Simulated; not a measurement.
```
As Sb In
1.0
     4.60790    0.00000    0.00000
    -2.30395    3.99056    0.00000
     0.00000    0.00000   15.13308
As Sb In
1 3 4
Direct
  0.66667 0.33333 0.00111
  0.66667 0.33333 0.49938
  0.33333 0.66667 0.75582
  0.33333 0.66667 0.24290
  0.66667 0.33333 0.82321
  0.66667 0.33333 0.30944
  0.33333 0.66667 0.56636
  0.33333 0.66667 0.05179
```

Space group P3m1; started from the ordered alloy on wurtzite lattice prototype, which need not be the ambient phase.

Computed with DFT, PBE, plane waves, PAW.

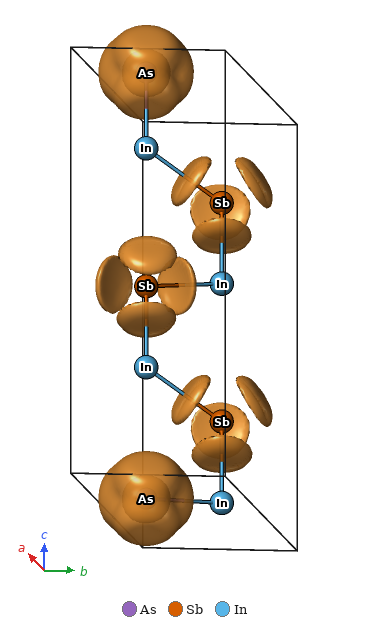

In$_{4}$Sb$_{3}$As. Isosurface of the ELF at 0.6 (orange), seen at an oblique angle. Only the valence region is drawn (cores and ρ < 0.01 e/Å³ removed). Sticks mark near contacts.

**Identify the bonds, lone pairs and shells in this picture.**

The surface consists of twelve regions between bonded In–Sb atoms (shared pairs) and one region on As in which the atom's valence shell and bonds are merged, counted in one cell of 8 atoms. Regions shared between cells count once.

Values along the shortest contacts:
In–As (2.69 Å): the ELF peaks at about 0.75 between the atoms. In–Sb (2.84 Å): the ELF peaks at about 0.65 between the atoms.

The PBE relaxation behind this (8 atoms in its input) took 32 s on 4 threads of Arm Neoverse V2, with a peak memory of 0.86 GiB. The command was `dft run input.yaml --threads 4 --pin off --max-ram 6451MiB --backend cpu --events-out ev --progress --plain --runs-dir out`. The host was shared, so the time is rough. The program was a development build.
